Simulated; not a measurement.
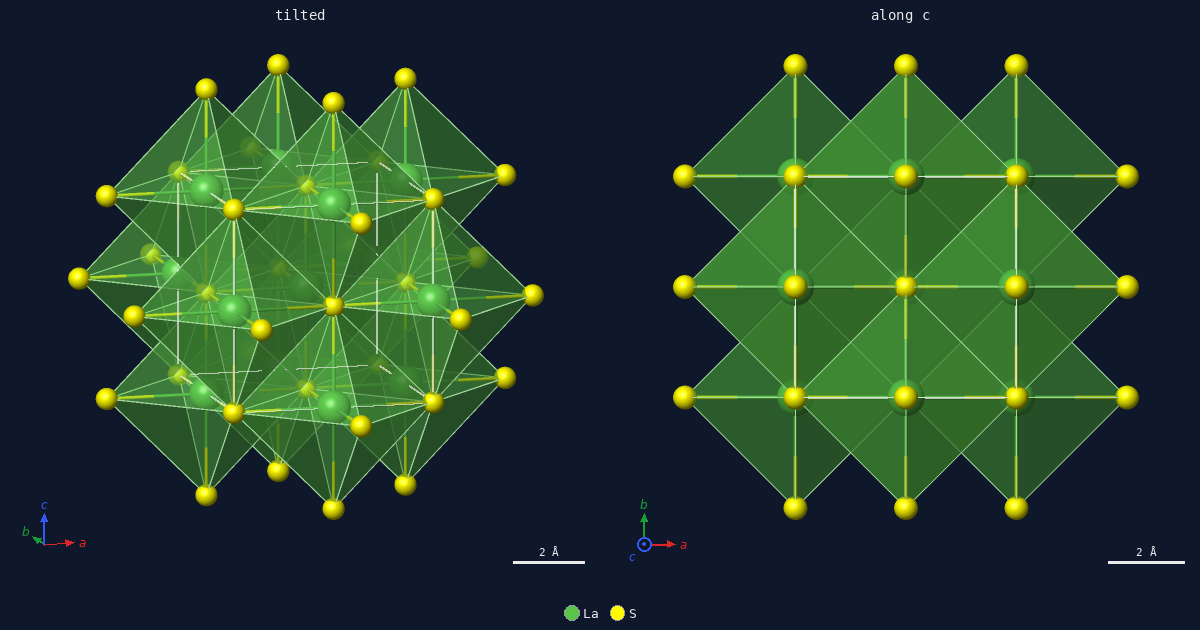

Drawn in the polyhedral manner and seen slightly off an axis and along the c axis. The parallelepiped is the conventional unit cell. Some neighbours outside the box are added.

LaS, rock salt (NaCl type), space group Fm-3m (No. 225), a = 5.882 Å, b = 5.882 Å, c = 5.882 Å, α = 90.00°, β = 90.00°, γ = 90.00°. The cell started as a structure type known for this compound. Earlier steps of the study may have refined or changed the cell and positions. The program was used for an electronic-structure calculation on it.

This one geometry was computed with an electronic-structure code (DFT, plane waves, PAW) at five levels of theory: PBEsol, PBE with spin-orbit coupling, PBE, r2SCAN and LDA.

Q: Which level gives the highest pressure at this volume, and what does that say about its equilibrium volume?

A: Highest: PBE with spin-orbit coupling (0.0 GPa), PBE (0.0 GPa) and r2SCAN (0.3 GPa), which points to the largest equilibrium volume. Lowest, with the smallest volume: LDA (-4.9 GPa). Levels within 0.5 GPa of each other can't be told apart.

Q: How does the band gap change with the level of theory?

A: All levels give a metal.

Q: Collect the results in a table.

A:
| level | cutoff (eV) | k-mesh of the run's cell | gap (eV) | pressure (GPa) |
| --- | --- | --- | --- | --- |
| PBEsol | 420 | 10×10×10 | metal | -3.2 |
| PBE with spin-orbit coupling | 420 | 10×10×10 | metal | 0.0 |
| PBE | 420 | 10×10×10 | metal | 0.0 |
| r2SCAN | 500 | 10×10×10 | metal | 0.3 |
| LDA | 420 | 10×10×10 | metal | -4.9 |

Gaps are taken on the k-mesh, the band path or extra points of each run.

Wall time of the runs with 2 atoms in the input: LDA single point, 2.7 s; PBEsol single point, 2.8 s; r2SCAN single point, 7 s; PBE single point, 13 s; PBE single point with spin-orbit coupling, 19 s. They ran on 2 threads of Arm Neoverse N1. Launch command: `dft run input.yaml --threads 2 --pin off --max-ram 3072MiB --backend cpu --events-out ev --progress --plain --runs-dir out`. This isn't a like-for-like benchmark. The hosts were shared with other jobs. The program was a development build.
